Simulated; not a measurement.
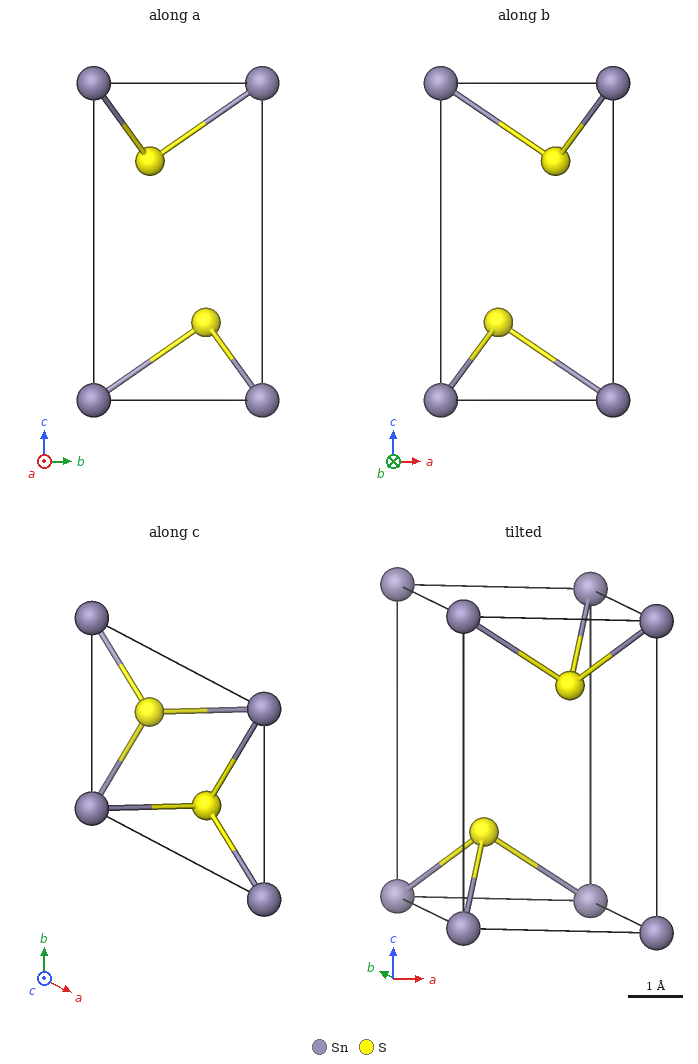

A ball-and-stick rendering, viewed along the a axis, along the b axis, along the c axis and slightly off an axis. Thin lines show the unit cell, with boundary atoms drawn in all their periodic places.

Lattice parameters: a = 3.6619 Å, b = 3.5818 Å, c = 5.9618 Å, α = 90.000°, β = 90.000°, γ = 117.836°.

Transcribe the picture into a CIF in P1 with every atom of the cell, with free fractional coordinates to two decimals.

Answer.
```cif
data_structure
_symmetry_space_group_name_H-M 'P 1'
_symmetry_Int_Tables_number 1
_cell_length_a 3.6619
_cell_length_b 3.5818
_cell_length_c 5.9618
_cell_angle_alpha 90.000
_cell_angle_beta 90.000
_cell_angle_gamma 117.836
_cell_volume 69.15
loop_
_atom_site_label
_atom_site_type_symbol
_atom_site_fract_x
_atom_site_fract_y
_atom_site_fract_z
_atom_site_occupancy
Sn1 Sn 0.00 0.00 0.00 1
S1 S 0.33 0.67 0.25 1
S2 S 0.67 0.33 0.75 1
```

The structure was taken from a structure type filled with these elements by a generator (whether the compound takes this form wasn't checked). The cell was then strained or its atoms displaced on purpose. The program was used for an electronic-structure calculation on it.

Run time: the PBE single point behind this (3 atoms in its input) took 2.6 s on 4 threads of Intel Xeon 6975P-C (Granite Rapids), with a peak memory of 0.59 GiB. The command was `dft run input.yaml --threads 4 --pin off --max-ram 4608MiB --backend cpu --events-out ev --progress --plain --runs-dir out`. The host was shared, and the program was a development build.
